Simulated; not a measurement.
Run report: BeSe, GW calculation

- system: BeSe (4 atoms in the cell)
- method: G0W0 on PBE, plane waves, PAW, no spin polarisation

The structure was built on a prototype by a generator. The geometry comes from this level: r2SCAN. Figures and captions count atoms from 1; the log counts them from 0 in places.

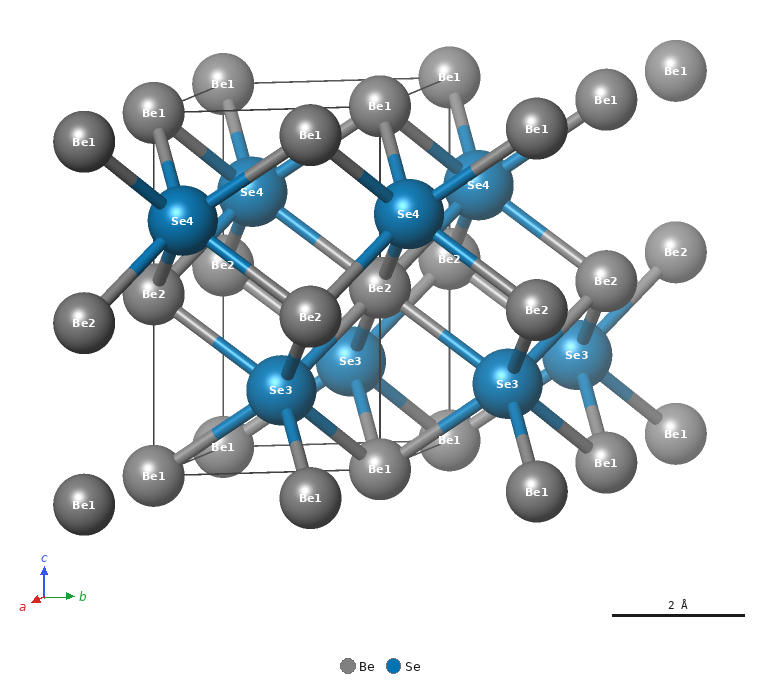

**Figure 1.** The structure (ball-and-stick view of the cell of the calculation, repeated 2 × 2 × 1, seen slightly off an axis; atoms are numbered from 1 in the order of the input). An atom can appear more than once, as a periodic image. Near neighbours in the periodic cell (some may lie outside the picture): Be has 6 Se at 2.46 Å; Se has 6 Be at 2.46 Å.

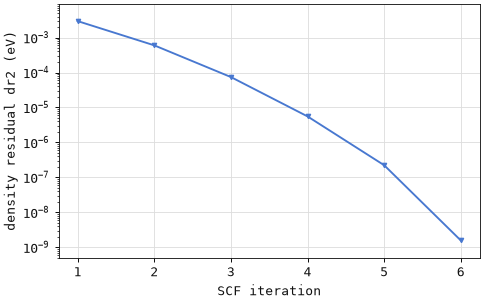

**Figure 2.** Convergence of the self-consistent field: density residual dr2 against the SCF iteration. The residual falls at every step.

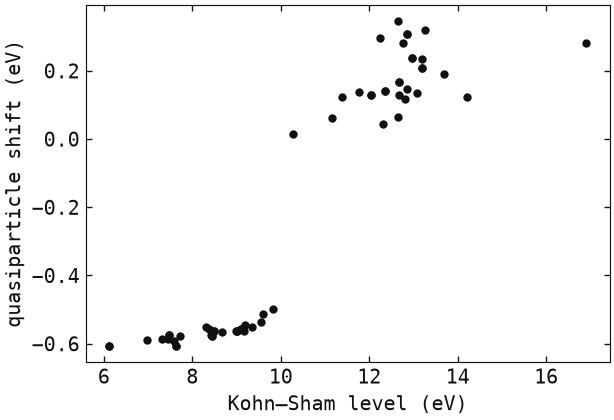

**Figure 3.** Quasiparticle corrections (linearised) against the Kohn–Sham levels, for the bands and k-points computed. On this mesh the gap goes from 0.45 to 0.96 eV.

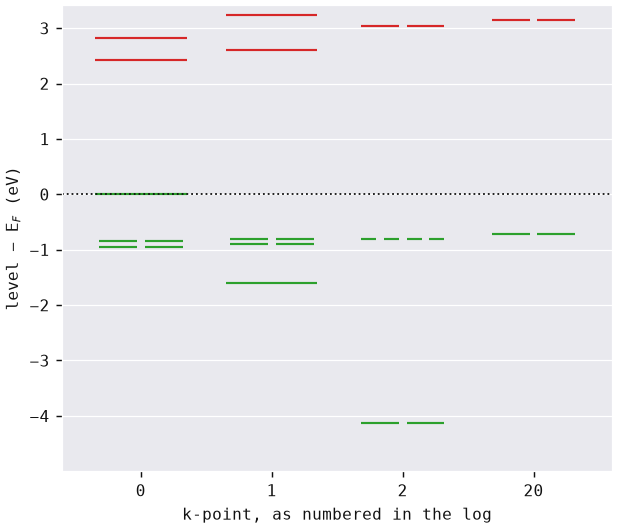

**Figure 4.** Kohn–Sham levels near the Fermi level (dotted) at the few k-points that the log prints; levels within 0.02 eV of each other stand side by side. Among these points the highest filled and lowest empty levels are 2.43 eV apart; the gap on the full mesh, 0.45 eV, has an edge at a point that isn't printed.

The input and output of the run follow.

## Input file
```yaml
crystal:
  lattice:
    - [3.5145108736, 0.0, 0.0]
    - [-1.7572554368, 3.0436556984, 0.0]
    - [0.0, 0.0, 5.549545908]
  atoms:
    - { symbol: Be, position: [0.0, 0.0, 0.0] }
    - { symbol: Be, position: [0.0, 0.0, 0.5] }
    - { symbol: Se, position: [0.3333333333, 0.6666666667, 0.25] }
    - { symbol: Se, position: [0.6666666667, 0.3333333333, 0.75] }
kpoints:
  mp_grid: { grid: [6, 6, 4] }
hamiltonian:
  xc: pbe
scf:
  occupations: { method: fixed }
gw:
  n_empty_bands: 177
  ecut_chi: 120
  qp_bands: [v2, c2]
  qp_kpoints: band_edges
  screening: { model: contour_deformation }
```

Launched with:
```bash
dft run input.yaml --threads 2 --pin off --max-ram 2211MiB --backend cpu --events-out ev --progress --plain --runs-dir out
```

## What the program printed
```
Engine: dft, aarch64-unknown-linux-gnu
Pseudopotentials: kind: paw
Pseudopotential: Be, paw, valence charge 2, recommended cutoff 420 eV (normal), Be.paw
Pseudopotential: Se, paw, valence charge 16, recommended cutoff 420 eV (normal), Se.paw
Functional definition: PBE
  parameter kappa = 0.804
  parameter beta = 0.06672455060314922
  exchange = pbe_x(kappa = kappa, mu = beta*pi^2/3)
  correlation = pbe_c(beta = beta)
Crystal: 4 atoms, lattice volume = 59.363 Å³
Basis set: ecut = 420 eV, 1141 PW (Γ)
Bands: 22, of which v1, the nominal top of the filled ones, is band 18 counted from 1 (17 counted from 0)
Symmetry: 24 space group operations
Space group: P63/mmc (ITA 194), of the structure as read, at distance tolerance 3.9e-5 Å
k-points: 21 of 144
Non-local potential: Be, projectors of the file, l = 0: 2, l = 1: 2, l = 2: 1
Non-local potential: Se, projectors of the file, l = 0: 2, l = 1: 2, l = 2: 3, l = 3: 1
PAW form: soft (Blöchl's): semilocal exchange-correlation on the pseudo side does not see the compensation charge
PAW one-centre angular grid: Be, 110 points (default); XC on 64 Gauss nodes
PAW one-centre angular grid: Se, 590 points (default); XC on 64 Gauss nodes
Initial density: superposition of atomic densities (neutral atoms: chi_scale 0, normalization atom), corrected by the library's trained network
Initial wavefunctions: pseudopotential atomic-orbital guess
Functional: x = pbe(κ = 0.804, μ = 0.2195149727645171), c = pbe(β = 0.06672455060314922)
SCF iter   1: F=—  HF=-11124.853857 eV  |F-HF|=—  |Δ(HF+E_count)|=         —  Δρ=2.17e-3  dr2=2.96e-3  ethr=1.77e-3  ⟨swp⟩=4.9  Hψ=1927  notcnv=0  defer=35
preconditioner: auto → Resta (q_TF=auto, 2.510 Å⁻¹)  ε∞=4.8  [insulator: Δε(μ)=0.473 eV  Ē_g=9.934 eV  n_scr=22 (ndim 8)  ℏωp=19.3 eV  f_vac=0.000  ε∞_Penn≈4.8]
SCF iter   2: F=—  HF=-11124.853275 eV  |F-HF|=—  |Δ(HF+E_count)|=   5.83e-4  Δρ=1.04e-3  dr2=5.99e-4  ethr=8.23e-6  ⟨swp⟩=2.9  Hψ=1007  notcnv=0  defer=40
SCF iter   3: F=—  HF=-11124.853258 eV  |F-HF|=—  |Δ(HF+E_count)|=   1.67e-5  Δρ=3.24e-4  dr2=7.41e-5  ethr=1.66e-6  ⟨swp⟩=2.6  Hψ=873  notcnv=0  defer=39
SCF iter   4: F=—  HF=-11124.853247 eV  |F-HF|=—  |Δ(HF+E_count)|=   1.05e-5  Δρ=9.56e-5  dr2=5.54e-6  ethr=2.06e-7  ⟨swp⟩=3.0  Hψ=839  notcnv=0
SCF iter   5: F=—  HF=-11124.853248 eV  |F-HF|=—  |Δ(HF+E_count)|=   4.42e-7  Δρ=1.99e-5  dr2=2.22e-7  ethr=1.54e-8  ⟨swp⟩=2.0  Hψ=630  notcnv=0  defer=3
SCF iter   6: F=-11124.853248 eV  HF=-11124.853248 eV  |F-HF|=1.45e-9  |Δ(HF+E_count)|=   1.37e-9  Δρ=2.10e-6  dr2=1.56e-9  ethr=2.78e-10  ⟨swp⟩=5.0  Hψ=1650  notcnv=0
SCF 1 converged in 6 iterations: F = -11124.853248 eV  dr2 = 1.56e-9
  greatest PAW one-centre occupation: 1.000 electrons in one spin orbital (limit 2), on the Se atom at site 3 (counted from 0), in its partial waves of l = 2
NSCF: frozen V_eff on 21 k-points
G₀W₀ screening: q 1/21
G₀W₀ screening: q 2/21 (q-point 17)
G₀W₀ screening: q 3/21 (q-point 5)
G₀W₀ screening: q 4/21 (q-point 8)
G₀W₀ screening: q 5/21 (q-point 14)
G₀W₀ screening: q 6/21 (q-point 16)
G₀W₀ screening: q 7/21 (q-point 18)
G₀W₀ screening: q 8/21 (q-point 4)
G₀W₀ screening: q 9/21 (q-point 6)
G₀W₀ screening: q 10/21 (q-point 7)
G₀W₀ screening: q 11/21 (q-point 9)
G₀W₀ screening: q 12/21 (q-point 11)
G₀W₀ screening: q 13/21
G₀W₀ screening: q 14/21 (q-point 15)
G₀W₀ screening: q 15/21 (q-point 20)
G₀W₀ screening: q 16/21 (q-point 10)
G₀W₀ screening: q 17/21 (q-point 12)
G₀W₀ screening: q 18/21 (q-point 2)
G₀W₀ screening: q 19/21
G₀W₀ screening: q 20/21 (q-point 21)
G₀W₀ screening: q 21/21 (q-point 3)
G₀W₀ self-energy: k 1/15
G₀W₀ self-energy: k 2/15
G₀W₀ self-energy: k 3/15
G₀W₀ self-energy: k 4/15
G₀W₀ self-energy: k 5/15
G₀W₀ self-energy: k 6/15
G₀W₀ self-energy: k 7/15
G₀W₀ self-energy: k 8/15
G₀W₀ self-energy: k 9/15
G₀W₀ self-energy: k 10/15
G₀W₀ self-energy: k 11/15
G₀W₀ self-energy: k 12/15
G₀W₀ self-energy: k 13/15
G₀W₀ self-energy: k 14/15
G₀W₀ self-energy: k 15/15
SCF converged after 6 iterations
Free energy (F): -11124.853248 eV
Harris-Foulkes:  -11124.853248 eV  (|F-HF|=1.45e-9)
Internal energy: -11124.853248 eV  (E = F + TS)
E sigma→0 (E₀):  -11124.853248 eV
Fermi energy:    9.821551 eV
--- Per-component energies (eV) ---
  E_band       = -693.010995
  E_kinetic    = 276.808996
  E_local      = -4680.971699  (includes V_loc(G=0)·N_el)
  E_nonlocal   = -1184.484969
  E_hartree    = 2348.730461
  E_xc         = -248.111268
  E_vxc        = -238.472635  (∫ρ·V_xc dr)
  E_paw        = -3940.586693  (= ΣΔE_a)
  E_vpaw       = 436.650029  (= ΣTr[D̂ρ^β])
  E_aug_tail   = -0.001135  (compensation charges beyond the density's cutoff)
  E_ewald      = -3696.236941
  E_smearing   = -0.000000  (= −TS)
  E_closure    = -0.000000  (closes the sum)
  Σ components = -11124.853248   (vs F -11124.853248, Δ=0.00e0)
--- Band table (eV; the first three rows and the last of 21) ---
  k-point 0: bands = ["-37.6737", "-37.6737", "-37.6736", "-37.6736", "-37.6657", "-37.6657", "-37.6638", "-37.6638", "-37.6592", "-37.6587", "-5.3760", "-3.3339", "2.6967", "8.8769", "8.8769", "8.9804", "8.9804", "9.8216", "12.2484", "12.6455", "14.9726", "14.9726"]
  k-point 1: bands = ["-37.6737", "-37.6737", "-37.6736", "-37.6736", "-37.6654", "-37.6654", "-37.6641", "-37.6641", "-37.6592", "-37.6588", "-5.1621", "-3.7712", "3.5908", "8.2263", "8.9312", "8.9312", "9.0069", "9.0069", "12.4293", "13.0597", "14.5597", "14.5597"]
  k-point 2: bands = ["-37.6737", "-37.6737", "-37.6737", "-37.6737", "-37.6647", "-37.6647", "-37.6647", "-37.6647", "-37.6590", "-37.6590", "-4.5634", "-4.5634", "5.6991", "5.6991", "9.0111", "9.0111", "9.0111", "9.0111", "12.8625", "12.8625", "14.2359", "14.2359"]
  k-point 20: bands = ["-37.6726", "-37.6726", "-37.6724", "-37.6724", "-37.6654", "-37.6654", "-37.6653", "-37.6653", "-37.6577", "-37.6577", "-2.8699", "-2.8699", "3.7583", "3.7583", "3.9236", "3.9236", "9.0971", "9.0971", "12.9756", "12.9756", "13.2952", "13.2952"]
--- G₀W₀: contour deformation, 8 samples at zero and on the imaginary axis and 2 off it, 144 q-points, 177 empty bands' worth ---
  eigenvalues of the whole cell's RPA ε∞ on this k-mesh (on a slab, of 1 + 4πα/V) = 11.3448, 11.9518, 11.9518; static W/v taken at q = 0 is 0.084926
  bands read: the sum over 195 bands ends inside a degenerate multiplet in 8 slots, whose members it reads at an even weight; the widest, k=2: bands 195 to 198 (counted from 1) at 1/4 each
  gw.qp_kpoints: band_edges: 15 of 21 stored k-points solved, in 1 pass; an edge of the gap read off the rows below is read off those points alone
    valence top: of the k-points left out ik 4 came nearest to being solved in a further pass, in band 18 (counted from 1, as in the quasiparticle table): it holds the edge there only if its correction is more favourable than any solved in that band by at least 0.647 eV; those differ by 0.109 eV
    conduction bottom: of the k-points left out ik 19 came nearest to being solved in a further pass, in band 19 (counted from 1, as in the quasiparticle table): it holds the edge there only if its correction is more favourable than any solved in that band by at least 0.909 eV; those differ by 0.305 eV
    ik  band        ε_KS         Σx   Σc(E_QP)       V_xc       Z   E_QP_lin       E_QP  E_QP is
     0    17      8.9804   -17.4933     1.5546   -15.3782  0.7789     8.4167     8.4199  root
     0    18      9.8216   -17.5214     1.3703   -15.6543  0.7793     9.3225     9.3248  root
     0    19     12.2484    -7.7620    -4.2583   -12.3155  0.7930    12.5443    12.5435  root
     0    20     12.6455    -9.8831    -4.5315   -14.7586  0.7790    12.9907    12.9895  root
     2    17      9.0111   -17.2784     1.5760   -15.1435  0.7778     8.4492     8.4523  root
     2    18      9.0111   -17.2784     1.5760   -15.1435  0.7778     8.4492     8.4523  root
     2    19     12.8625    -7.9246    -4.4979   -12.7288  0.7856    13.1697    13.1688  root
     2    20     12.8625    -7.9246    -4.4979   -12.7288  0.7856    13.1697    13.1688  root
     3    17      9.5533   -17.6945     1.3830   -15.7788  0.7829     9.0179     9.0205  root
     3    18      9.6038   -17.3835     1.3885   -15.4842  0.7792     9.0905     9.0930  root
     3    19     13.2547    -7.6862    -4.5356   -12.5404  0.7836    13.5746    13.5734  root
     3    20     13.6925    -5.9754    -4.9630   -11.1277  0.7578    13.8824    13.8819  root
     5    17      8.4430   -16.8338     1.6969   -14.5625  0.7733     7.8647     7.8686  root
     5    18      8.4430   -16.8338     1.6969   -14.5625  0.7733     7.8647     7.8686  root
     5    19     13.1961    -7.0592    -4.5376   -11.8054  0.7793    13.4054    13.4048  root
     5    20     13.1961    -7.0592    -4.5376   -11.8054  0.7793    13.4054    13.4048  root
     6    17      8.2993   -16.0948     1.5215   -14.0258  0.7707     7.7480     7.7519  root
     6    18      9.3400   -17.5749     1.4103   -15.6173  0.7824     8.7899     8.7927  root
     6    19     12.6760    -6.8271    -4.2495   -11.2054  0.7930    12.8048    12.8047  root
     6    20     12.8146    -8.4157    -4.2895   -12.8230  0.7679    12.9326    12.9323  root
     7    17      8.3797   -16.5894     1.6025   -14.4338  0.7720     7.8227     7.8266  root
     7    18      8.6714   -16.8747     1.5514   -14.7613  0.7765     8.1060     8.1094  root
     7    19     11.7674    -7.7054    -4.1276   -11.9697  0.7834    11.9043    11.9040  root
     7    20     13.0790    -7.3195    -4.3356   -11.7886  0.7857    13.2127    13.2124  root
     8    17      7.6299   -16.5971     1.9773   -14.0185  0.7639     7.0232     7.0286  root
     8    18      7.6299   -16.5971     1.9773   -14.0185  0.7639     7.0232     7.0286  root
     8    19     12.3547    -7.4302    -4.2627   -11.8326  0.7828    12.4946    12.4943  root
     8    20     12.3547    -7.4302    -4.2627   -11.8326  0.7828    12.4946    12.4943  root
     9    17      6.9681   -15.7326     1.9577   -13.1925  0.7525     6.3801     6.3858  root
     9    18      9.1606   -17.4860     1.4513   -15.4759  0.7815     8.5987     8.6018  root
     9    19     12.3116    -6.6384    -4.1482   -10.8308  0.7959    12.3559    12.3558  root
     9    20     12.7665    -7.3359    -4.3911   -12.0073  0.7897    13.0476    13.0468  root
    10    17      7.7094   -16.0973     1.7444   -13.7788  0.7649     7.1306     7.1354  root
    10    18      8.4168   -16.7595     1.6182   -14.5691  0.7743     7.8409     7.8447  root
    10    19     11.3934    -8.3195    -3.9320   -12.3751  0.7856    11.5172    11.5170  root
    10    20     12.6548    -6.7876    -4.2245   -11.0773  0.7927    12.7200    12.7200  root
    11    17      7.4679   -16.5977     1.8854   -14.1443  0.7612     6.8944     6.8999  root
    11    18      7.4679   -16.5977     1.8854   -14.1443  0.7612     6.8944     6.8999  root
    11    19     12.0329    -7.8737    -4.1409   -12.1430  0.7808    12.1615    12.1613  root
    11    20     12.0329    -7.8737    -4.1409   -12.1430  0.7808    12.1615    12.1613  root
    13    17      7.5847   -16.3032     1.8533   -13.8623  0.7646     6.9919     6.9972  root
    13    18      9.1951   -17.3010     1.4432   -15.3162  0.7791     8.6506     8.6535  root
    13    19     12.8621    -6.9020    -4.5372   -11.5846  0.7696    13.0077    13.0074  root
    13    20     13.2034    -6.9386    -4.5419   -11.7131  0.7764    13.4368    13.4361  root
    15    17      7.3052   -15.9945     1.9348   -13.4797  0.7577     6.7198     6.7253  root
    15    18      7.4446   -16.5243     1.8647   -14.0791  0.7643     6.8584     6.8640  root
    15    19     11.1621    -7.6047    -3.9124   -11.5794  0.7801    11.2244    11.2244  root
    15    20     14.2090    -6.9124    -4.6497   -11.6850  0.7765    14.3321    14.3318  root
    17    17      8.4888   -16.7867     1.5584   -14.6679  0.7745     7.9246     7.9284  root
    17    18      8.4888   -16.7867     1.5584   -14.6679  0.7745     7.9246     7.9284  root
    17    19     12.6799    -7.5476    -4.3296   -12.0425  0.7779    12.8456    12.8453  root
    17    20     12.6799    -7.5476    -4.3296   -12.0425  0.7779    12.8456    12.8453  root
    18    17      6.1223   -16.2014     2.5406   -13.0554  0.7398     5.5146     5.5169  root
    18    18      6.1223   -16.2014     2.5406   -13.0554  0.7398     5.5146     5.5169  root
    18    19     10.2749    -7.6811    -3.6739   -11.3685  0.7819    10.2883    10.2882  root
    18    20     16.8954    -7.8611    -5.4780   -13.6196  0.7482    17.1769    17.1760  root
    20    17      9.0971   -17.3520     1.4464   -15.3528  0.7799     8.5412     8.5443  root
    20    18      9.0971   -17.3520     1.4464   -15.3528  0.7799     8.5412     8.5443  root
    20    19     12.9756    -6.8894    -4.3696   -11.4951  0.7845    13.2123    13.2117  root
    20    20     12.9756    -6.8894    -4.3696   -11.4951  0.7845    13.2123    13.2117  root
```

## Results in brief

```tsv
quantity	value
outcome	converged
space group (tolerance 0.01 Å)	P6₃/mmc (194)
electrons treated	36
free energy	−11124.8532 eV
Fermi energy	9.822 eV
gap on the k-point mesh	0.45 eV
quasiparticle gap on the mesh	0.96 eV
hardware	2 threads of Arm Neoverse V1, 24 GiB of memory available, shared host
wall time	3 min (CPU time 5.8 min)
peak memory	0.5 GiB
```

## Notes

The GW levels are not extrapolated in basis or mesh.
